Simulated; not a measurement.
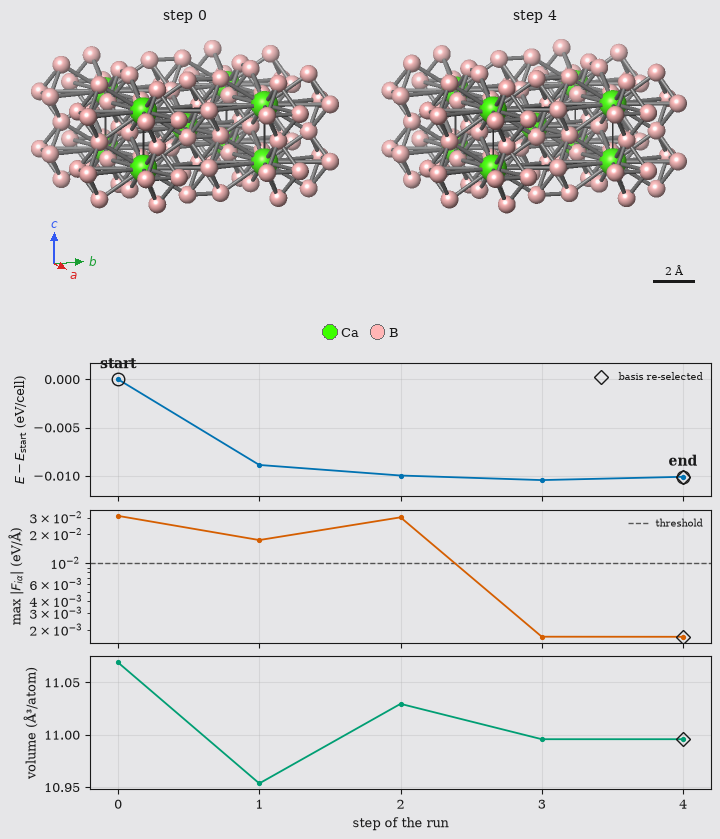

First and last geometry of a relaxation of solid CaB4 (a generated structure, set up in I4/mmm), with the history of the run. The picture is a ball-and-stick view of the conventional cell (2 times the calculation's cell), seen slightly off an axis. Lengths and directions refer to the drawn axes.

Method: DFT PBE, scalar-relativistic, plane waves, PAW.

Input file:
```yaml
crystal:
  lattice:
    - [-3.1154279074, 3.1154279074, 1.4255596954]
    - [3.1154279074, -3.1154279074, 1.4255596954]
    - [3.1154279074, 3.1154279074, -1.4255596954]
  atoms:
    - { symbol: Ca, position: [0.0, 0.0, 0.0] }
    - { symbol: B, position: [0.5, 0.1355661558, 0.6355661558] }
    - { symbol: B, position: [0.1355661558, 0.5, 0.6355661558] }
    - { symbol: B, position: [0.5, 0.8644338442, 0.3644338442] }
    - { symbol: B, position: [0.8644338442, 0.5, 0.3644338442] }
basis:
  ecutwfc: 420
kpoints:
  mp_grid: { grid: [14, 14, 14] }
hamiltonian:
  xc: pbe
scf:
  occupations: { method: gaussian, width: 0.1 }
output:
  forces: true
  stress: true
  eigenvalues: true
  write_density: true
  write_potential: true
  elf: true
  volumetric_format: npy
relax:
  adjacent_minimum: "off"
  f_tol: 0.01
  max_steps: 80
  cell: { stress_tol: 0.05 }
```

Command:
```bash
dft run input.yaml --threads 1 --pin off --max-ram 2048MiB --backend cpu --events-out ev --progress --plain --runs-dir out
```

Read the history and describe the run.

It converged. The largest moves relative to the cell, 0.006 Å, are those of B2, B3, B4 and B5. B5 goes along −b. Ca stays in place. The drawn cell changes as follows: a = b 6.231 → 6.169 Å (−1.0 %), c 2.851 → 2.890 Å (+1.4 %); the volume changes by −0.7 %. Near-neighbour distances that change, for instance: Ca1–Ca1 2.851 → 2.890 Å, Ca1–B2 3.228 → 3.197 Å, Ca1–B2 (another image) 2.681 → 2.667 Å, B2–B3 1.860 → 1.873 Å. The space group stays I4/mmm (No. 139). After 3 accepted moves (4 points after the start) the energy has fallen by 10.1 meV per cell of the calculation. The largest force component goes from 0.031 to 0.0017 eV/Å. The pressure goes from 0.51 to 0.01 GPa. At 1 point the geometry stayed and the basis and grid were re-selected for the new cell (energy shift of 0.3 meV per cell of the calculation at most each time). Cost: 55 s on 1 thread of Arm Neoverse V2 (shared host), peak memory 0.48 GiB.

```
step  E − E(0), meV/atom  largest force component, eV/Å  pressure, GPa  volume, Å³/atom                      note
   0                0.00                         0.0313           0.51           11.069                          
   1               -1.77                         0.0175           0.76           10.954                          
   2               -1.99                         0.0302          -0.27           11.030                          
   3               -2.09                         0.0017           0.02           10.996                          
   4               -2.02                         0.0017           0.01           10.996  same geometry, new basis
```
